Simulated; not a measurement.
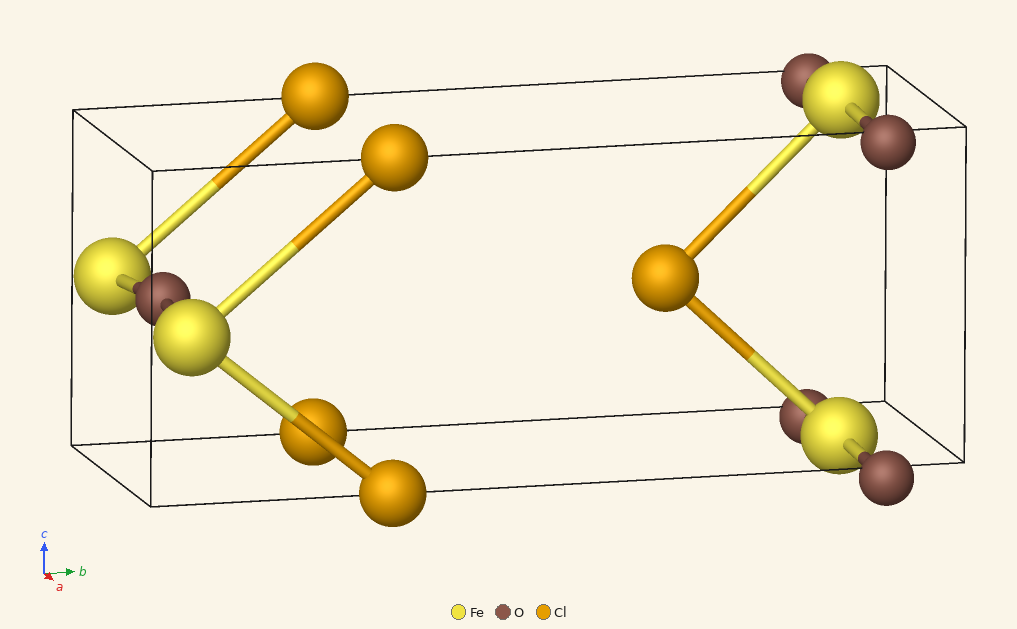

The figure gives a ball-and-stick picture of the atoms, viewed slightly off an axis. Atoms at the boundary of the simulation cell (the box) are drawn once for each face, edge or corner they touch.

```cif
data_structure
_symmetry_space_group_name_H-M 'P 1'
_symmetry_Int_Tables_number 1
_cell_length_a 3.7060
_cell_length_b 7.9936
_cell_length_c 3.2765
_cell_angle_alpha 88.984
_cell_angle_beta 88.525
_cell_angle_gamma 90.707
_cell_volume 97.01
loop_
_atom_site_label
_atom_site_type_symbol
_atom_site_fract_x
_atom_site_fract_y
_atom_site_fract_z
_atom_site_occupancy
Fe1 Fe 0.01098 0.04849 0.50004 1
Fe2 Fe 0.54722 0.89043 0.01232 1
O1 O 0.99732 0.90462 0.96596 1
O2 O 0.51623 0.06127 0.52073 1
Cl1 Cl 0.02774 0.29481 0.00654 1
Cl2 Cl 0.47518 0.68284 0.49554 1
```

Electronic-structure method: DFT, PAW plane waves, PBE+U. Parameters: wavefunction cutoff 420 eV, k-points on a 5×3×6 grid, Fermi-Dirac smearing of 0.1 eV, U_eff = 6.50 eV on Fe d, collinear spins.

**Which magnetic order comes out?**

In the lowest state found: ferrimagnetic (within this cell). Site moments: 1 Fe +3.5 μB and 1 Fe −2.9 μB. The net spin moment of the whole cell is 1.8 μB, including what lies between the atoms and on sites without an arrow.

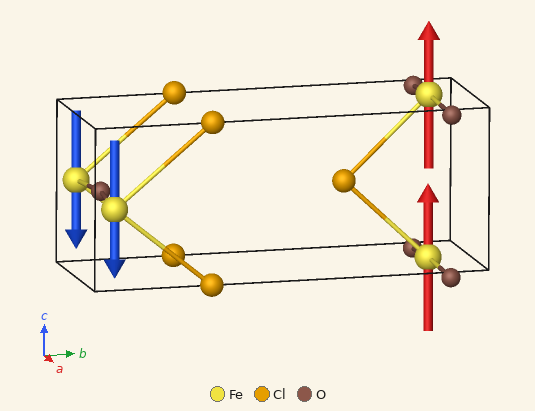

Arrows are the site magnetic moments above 0.25 μB (those induced on non-metal atoms are left out); longer means larger, and red and blue are up and down (without spin-orbit coupling the axis itself is arbitrary).

The structure is a known structure type with the cell strained and the atoms shaken on purpose; no relaxation was done. It was the input of a calculation with the program.

At this level of theory the cell isn't at rest (compressed, at 18 GPa and force components up to 5.4 eV/Å), so its distances can differ from those at equilibrium, the more so the softer the solid, and its magnetic state may change on relaxation.

Time and hardware: the run behind this (6 atoms in its input) took 2.7 min of wall time on one thread (processor not recorded). The program was a development build.
